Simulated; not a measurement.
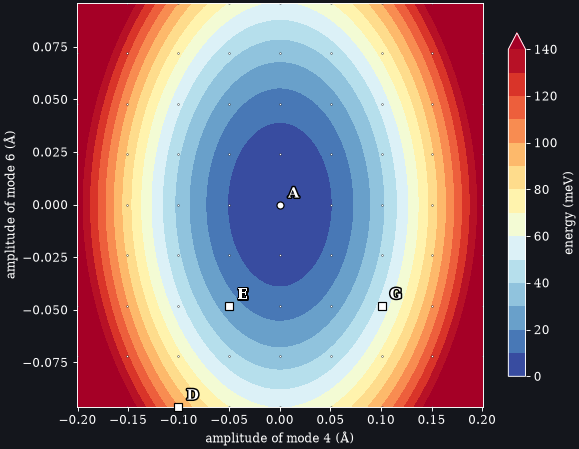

YbSn (P4/mmm, No. 123; 2 atoms in the cell). The energy is mapped over two normal modes frozen in (zone-centre modes of the 2-atom cell of this scan). The first coordinate is: amplitude of mode 4 (101 cm⁻¹), largest displacement; the second: amplitude of mode 6 (133 cm⁻¹), largest displacement. Nothing is relaxed (the cell and all other modes fixed). The scan uses a 9 × 9 grid; 25 points were computed and 56 follow by symmetry. Points are written as (first, second). All energies are given in meV per cell relative to the lowest grid point. These are results of an electronic-structure code, DFT PBEsol, scalar-relativistic, plane waves, PAW, not measurements. Settings: cutoff 420 eV, k-mesh 14×14×10 in the order of the run's cell vectors, gaussian smearing 0.15 eV, no spin polarisation.

In the figure: filled contours, dots at the grid points, one colour for all values above the top of the scale, lettered points. Between grid points the surface is interpolated.

### Is A the lowest point of the computed grid?

Yes. A, at (0.000 Å, 0.000 Å), has the lowest energy of the grid.

### What kind of point is each of A, E, G: minimum, saddle, maximum or slope?

A: minimum; E: on a slope; G: on a slope. (In these two coordinates alone; a stationary point may lie a little off the grid point.)

### Rank the lettered points by energy, lowest first.

A (0 meV), E (25 meV), G (53 meV), D (100 meV).

Run time: the run behind this (2 atoms in its input) took 10 min (wall time) on 2 threads of Intel Xeon at 2.6 GHz (Ice Lake). Command: `dft run input.yaml --threads 2 --pin off --max-ram 5120MiB --backend cpu --events-out ev --progress --plain --runs-dir out`. The host was shared, so the time is rough. The program was a development build.
